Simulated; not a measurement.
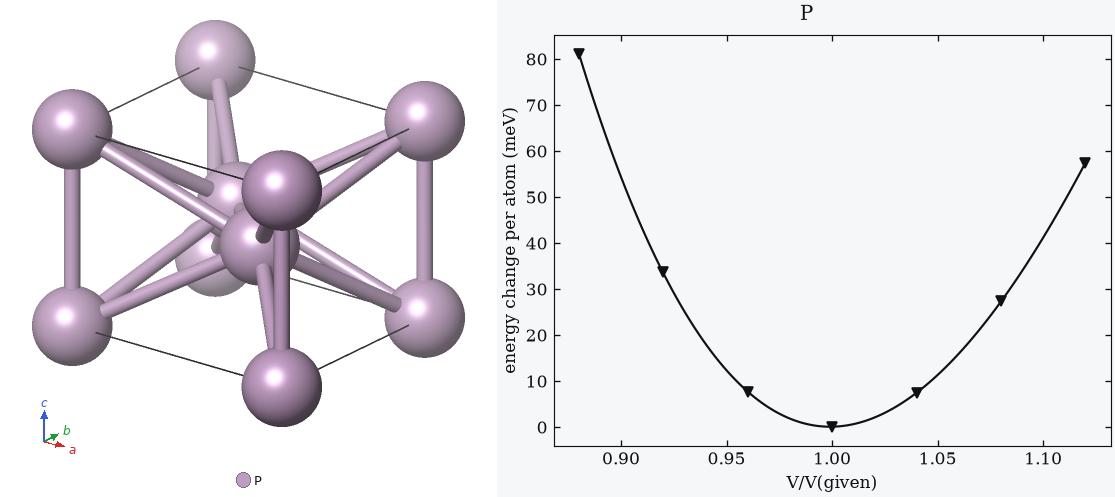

**Figure.** Energy change per atom against V/V(given) for P, space group P6/mmm (No. 191). The conventional cell is drawn beside the plot.

V(given) is 13.81 Å³/atom.

A third-order Birch–Murnaghan fit gives V0 = 13.80 Å³/atom, B0 = 109 GPa and B′ = 3.7. The energy change per atom is 81.20 meV at V/V(given) 0.88 and 57.38 meV at 1.12; the lowest computed point is at V/V(given) 1.00 (0.00 meV), and no other minimum shows.

How it was computed, with an electronic-structure code: plane-wave DFT, scalar-relativistic PAW made under PBE with cores redone for the functional, no dispersion; the given relaxed cell is scaled uniformly, energy at zero smearing counts from the unscaled cell, pressure at the given Fermi-Dirac smearing is positive in compression. Level: PBEsol, no spin polarisation.

- wave cutoff: 420 eV
- smearing width: 0.1 eV
- k mesh: 9×9×14

Cell as given: a = 4.387 Å, b = 4.387 Å, c = 2.486 Å, α = 90.00°, β = 90.00°, γ = 120.00°; 3 atoms.

Input of one of the runs behind the figure:
```
crystal:
  lattice:
    - [4.3273201281, 0.0, 0.0]
    - [-2.1636600641, 3.7475691613, 0.0]
    - [0.0, 0.0, 2.4524140298]
  atoms:
    - { symbol: P, position: [0.0, 0.0, 0.0] }
    - { symbol: P, position: [0.3333333333, 0.6666666667, 0.5] }
    - { symbol: P, position: [0.6666666667, 0.3333333333, 0.5] }
hamiltonian:
  xc: pbesol
  pseudopotentials:
    kind: paw
    paw:
      P: "pseudopotentials/P.paw"
basis:
  ecutwfc: 420
  fft_grid_basis: typed
kpoints:
  mp_grid: { grid: [9, 9, 14], shift: [0, 0, 0] }
magnetization:
  spin_polarized: false
scf:
  occupations: { method: fermi_dirac, width: 0.1 }
  lower_state_search: "off"
output:
  stress: true
```

Run times: 7 timed runs behind this (PBEsol equation of state; inputs of 3 atoms) needed 1.4 to 2.9 s of wall time each (median 1.8 s), on 2 threads of Arm Neoverse V2. The hosts were shared with other jobs. The program was a development build.
